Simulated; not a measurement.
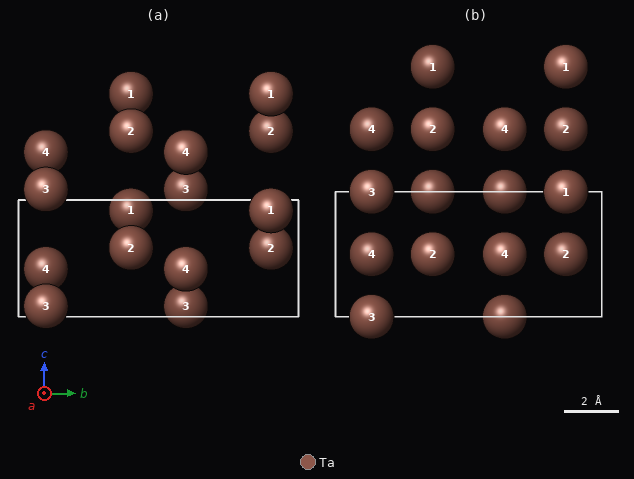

The structure of crystalline Ta (built on the black phosphorus_64 type) (coarse preliminary run) before (left) and after (right) a relaxation, at one scale.

A spheres-only model of the conventional cell (2 times the calculation's cell), repeated 1 × 1 × 2 with one cell outlined, seen along the a axis. Lengths and directions refer to the drawn axes.

Case: black phosphorus type (Cmce, No. 64).

Computed with DFT PBEsol, scalar-relativistic, plane waves, PAW. (plane-wave cutoff 420 eV; k-point mesh 6 × 6 × 4; occupations gaussian; smearing width 0.1 eV; no spin polarisation; cell and atoms relaxed; force threshold 0.04 eV/Å; at most 70 steps)

### What changed between the two?

The energy falls by 14.579 eV per cell of the calculation in 7 accepted moves (8 points after the start). Largest force component: 9.1 eV/Å at the start, 0.0097 eV/Å at the end. Pressure: 56.10 GPa at the start and −0.01 GPa at the end. The SCF was repeated once at an unchanged geometry on a basis and grid sized afresh for the cell, which shifted the energy by 0.4 meV per cell of the calculation at most. The largest moves relative to the cell, 0.57 Å, are those of Ta1, Ta2, Ta3 and Ta4. Ta1 goes along [0 −1 2]. The volume changes by −4.8 %, with a 3.328 → 3.111 Å (−6.5 %), b 10.556 → 10.046 Å (−4.8 %), c 4.403 → 4.713 Å (+7.0 %). Some distances before and after: Ta1–Ta3 3.701 → 2.780 Å, Ta1–Ta2 2.180 → 2.824 Å, Ta1–Ta2 (another image) 3.426 → 2.824 Å, Ta1–Ta4 3.892 → 3.296 Å. New near contacts form: Ta1–Ta2 (3.43 → 2.82 Å), Ta1–Ta3 (3.70 → 2.78 Å), Ta2–Ta4 (3.70 → 2.78 Å), Ta3–Ta4 (3.43 → 2.82 Å). Among the angles between lasting bonds that change: Ta2–Ta1–Ta2 99.5° → 66.9°, Ta2–Ta1–Ta3 103.4° → 90.0°. The space group (tolerance 0.01 Å) goes from Cmce (No. 64) to Fmmm (No. 69).

Timing: the PBEsol cell relaxation behind this (4 atoms in its input) took 23 s (wall time) on one thread (processor not recorded). The program was a development build.
